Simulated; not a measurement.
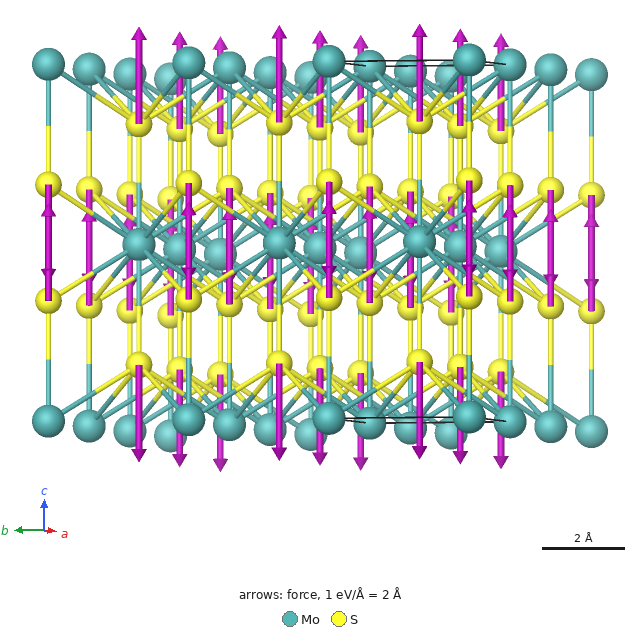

Starting geometry of solid MoS₂ (built on the CrSi2-139 type type) with the computed forces as purple arrows. A ball-and-stick model of the conventional cell (2 times the calculation's cell), repeated 3 × 3 × 1 with one cell outlined, seen from a free direction. Lengths and directions refer to the drawn axes.

Computed with an electronic-structure code, DFT, PBEsol, plane waves, PAW.

Input
```yaml
crystal:
  lattice:
    - [-1.79888529, 1.79888529, 4.39752497]
    - [1.79888529, -1.79888529, 4.39752497]
    - [1.79888529, 1.79888529, -4.39752497]
  atoms:
    - { symbol: Mo, position: [0.0, 0.0, 0.0] }
    - { symbol: S, position: [0.66261389, 0.66261389, 0.0] }
    - { symbol: S, position: [0.33738611, 0.33738611, 0.0] }
kpoints:
  mp_grid: { grid: [8, 8, 8] }
hamiltonian:
  xc: pbesol
scf:
  occupations: { method: fermi_dirac, width: 0.03 }
relax:
  f_tol: 0.01
  cell: {}
  max_steps: 120
```

Launched with:
```bash
dft run input.yaml --threads 2 --pin off --max-ram 20275MiB --backend cpu --events-out ev --progress --plain --runs-dir out
```

**What follows when this structure is relaxed?**

It isn't relaxed: the largest force vector, on S atoms, is 1.20 eV/Å. The atoms end up moving mostly along the starting forces (cosine between the two patterns 1.00). Over 15 accepted moves (17 points after the start) the energy falls by 1080 meV per atom. The largest force component goes from 1.2 to 0.00068 eV/Å. The pressure goes from −27.60 to 0.00 GPa. The SCF was repeated twice at an unchanged geometry on a basis and grid sized afresh for the cell, which shifted the energy by 13.1 meV per atom at most. The largest moves relative to the cell, 0.47 Å, are those of S2 and S3. S2 goes along −c. Mo stays in place. Cell: a = b 3.598 → 2.923 Å (−18.8 %), c 8.795 → 11.724 Å (+33.3 %). Volume −12.0 %. Among the contacts that change: Mo1–S2 2.967 → 4.425 Å, Mo1–Mo1 3.598 → 2.923 Å, S2–S2 3.598 → 2.923 Å, Mo1–S2 (another image) 2.918 → 2.517 Å. Near contacts open: Mo1–S2 (2.97 → 4.43 Å), Mo1–S3 (2.97 → 4.43 Å). Among the angles between lasting bonds that change: Mo1–S3–Mo1 121.3° → 110.4°, Mo1–S3–Mo1 76.1° → 71.0°. The space group stays I4/mmm (No. 139). The run took 18 s on 2 threads of AMD EPYC 7R13 Processor (Zen 3), with other jobs on the host, peak memory 0.66 GiB.
